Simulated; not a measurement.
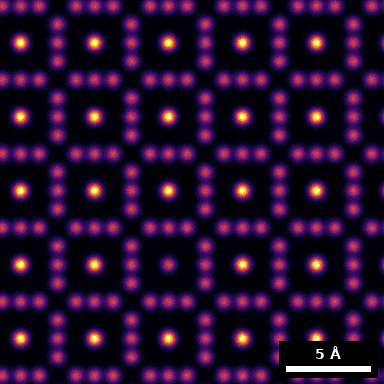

Dark-field STEM-like image of Co (Pm-3n, No. 223) along [001]. Simulation: incoherent imaging, intensity Z^1.7 per atom, probe width 0.67 Å, thin sample. Shot noise was added.

The sample is 1 repeat (4.4 Å) thick. One point defect was put into the perfect crystal, without relaxing the atoms around it. Brightness is counted from the darkest point of the image. Host structure: the geometry relaxed with the program, DFT, r2SCAN, plane waves (500 eV) with PAW, scalar-relativistic; the starting structure was generated, so it need not be a known form of this composition.

> Where is the defect (in Å from the left and the top edge), and what does its contrast suggest?

At about 10 Å from the left and 16 Å from the top. The column is dimmer, which points to a vacancy or a lighter atom. The column holds 2 atoms (Co) through the sample, and one Co atom is missing, so its peak drops to about 50 % of that of its equals.

Time and hardware: the r2SCAN relaxation behind this (8 atoms in its input) took 5.1 min of wall time on 2 threads (processor not recorded). The program was a development build.
